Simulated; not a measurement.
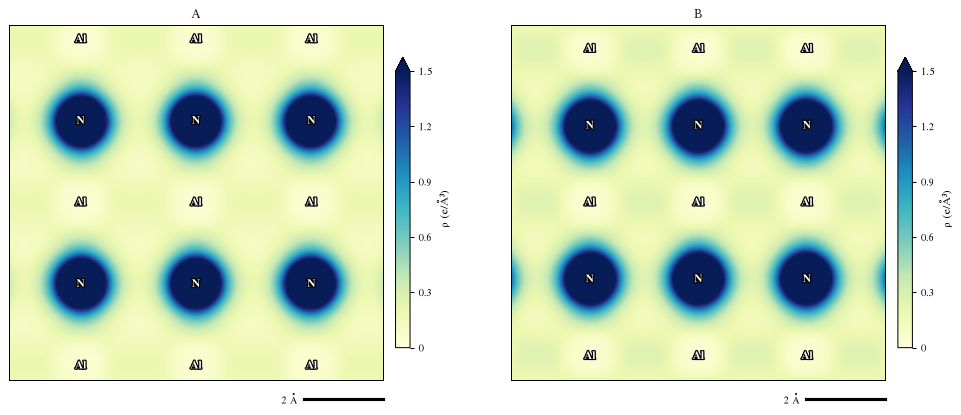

AlN. The valence pseudo-density of two cells that differ in size, on the (101̄) plane of each (indices in the axes of the calculation cell), at one length scale and on one colour scale; one has 7.3 and the other 8.7 Å³ an atom.

Space group Fm-3m; started from the rocksalt prototype, which need not be the ambient phase.

Level of theory: DFT, HSE06, plane waves, PAW.

The larger cell:

```yaml
crystal:
  lattice:
    - [0.00000, 2.05925, 2.05925]
    - [2.05925, 0.00000, 2.05925]
    - [2.05925, 2.05925, 0.00000]
  atoms:
    - { symbol: Al, position: [0.00000, 0.00000, 0.00000] }
    - { symbol: N, position: [0.50000, 0.50000, 0.50000] }
```

The smaller cell: a = 2.741 Å, b = 2.741 Å, c = 2.741 Å, α = 60.00°, β = 60.00°, γ = 60.00°.

### Which is the denser cell? Describe the effect of the change.

Panel B is the smaller cell, by 17 % in volume. From the larger cell to the smaller, the shortest Al–N contact goes from 2.06 to 1.94 Å, and the density at its midpoint from 0.5 to 0.61 e/Å³; the pressure goes from −16 to 41 GPa; the Kohn–Sham gap goes from 5.5 eV to 6.3 eV.

Run times: of two timed runs behind this (HSE06 single point; inputs of 2 atoms), the shorter took 13 s of wall time and the longer 16 s, on one NVIDIA H100 GPU, with 2 threads of AMD EPYC 7R13 (Zen 3). The hosts were shared, so the times are rough. The program was a development build.
